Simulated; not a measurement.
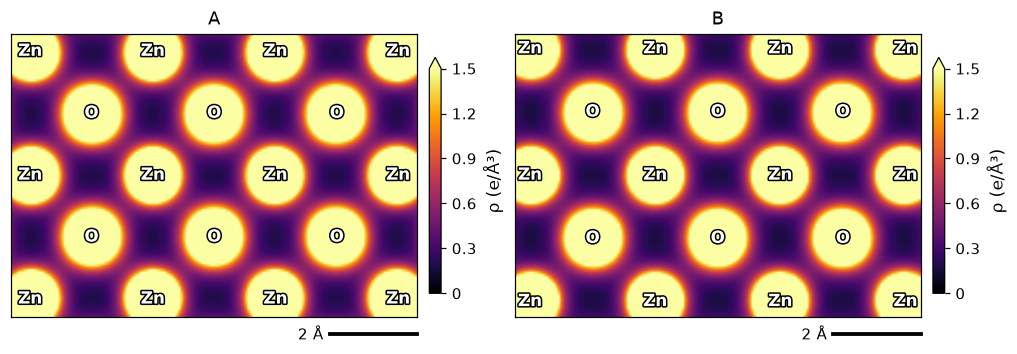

ZnO. The valence pseudo-density of two cells that differ in size, on the (11̄0) plane of each (indices in the axes of the calculation cell), at one length scale and on one colour scale; one has 13.8 and the other 14.6 Å³ an atom.

Computed with an electronic-structure code, Kohn-Sham DFT of a periodic cell, PBE, built-in PAW.

Core electrons are frozen (PAW), and the valence fields are smoothed inside the atomic spheres.

The larger cell:

```
CELL_PARAMETERS angstrom
1.44272 -3.55044 0.00000
1.44272 3.55044 0.00000
0.00000 0.00000 2.85729
ATOMIC_POSITIONS crystal
Zn 0.00000 0.00000 0.00000
O 0.50000 0.50000 0.50000
```

The smaller cell: a = 3.756 Å, b = 3.756 Å, c = 2.800 Å, α = 90.00°, β = 90.00°, γ = 135.77°.

Question: Which is the denser cell? Describe the effect of the change.

Answer: Panel A is the smaller cell, by 6 % in volume. From the larger cell to the smaller, the shortest Zn–O contact goes from 2.03 to 1.99 Å, and the density at its midpoint from 0.52 to 0.57 e/Å³; the pressure goes from −2.0 to 4.9 GPa.

Of two timed runs behind this (PBE single point; inputs of 2 atoms), the shorter took 2.9 s of wall time and the longer 3.2 s, on one thread of Intel Xeon at 2.3 GHz. The hosts were shared, and the program was a development build.
